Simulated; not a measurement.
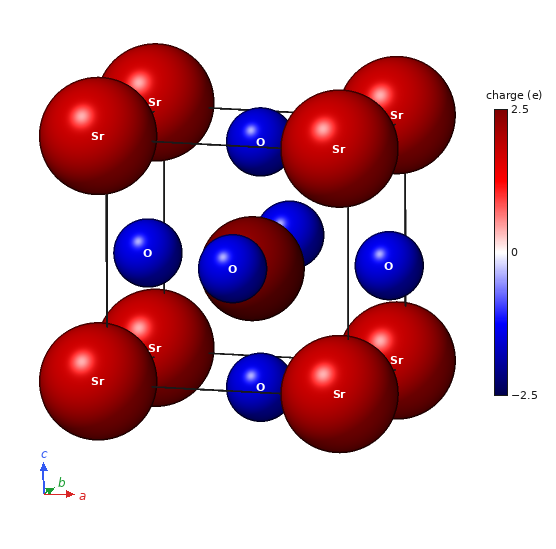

View slightly off an axis, drawn as a spheres-only model. The lines enclose the simulation cell; boundary atoms appear with their images. The atoms of this SrTiO$_{3}$ cell are coloured by their Bader charge.

Setup: unnamed code, DFT, PAW plane waves, r2SCAN; 500 eV cutoff, a 5×5×5 k-point grid, Fermi-Dirac smearing of 0.1 eV, collinear spins.

Describe the charge distribution among the elements.

Most positive: Ti; most negative: O. Charges: about Sr +1.6 e; Ti +2.3 e; O -1.3 e.

This is a known structure type with the cell strained and the atoms shaken on purpose, not relaxed. The program was used for an electronic-structure calculation on it.

At this level of theory the cell isn't at rest (compressed, at 7 GPa and force components up to 2.8 eV/Å), so its distances can differ from those at equilibrium, the more so the softer the solid.

The run behind this (5 atoms in its input) took 90 s on one thread (processor not recorded). The program was a development build.
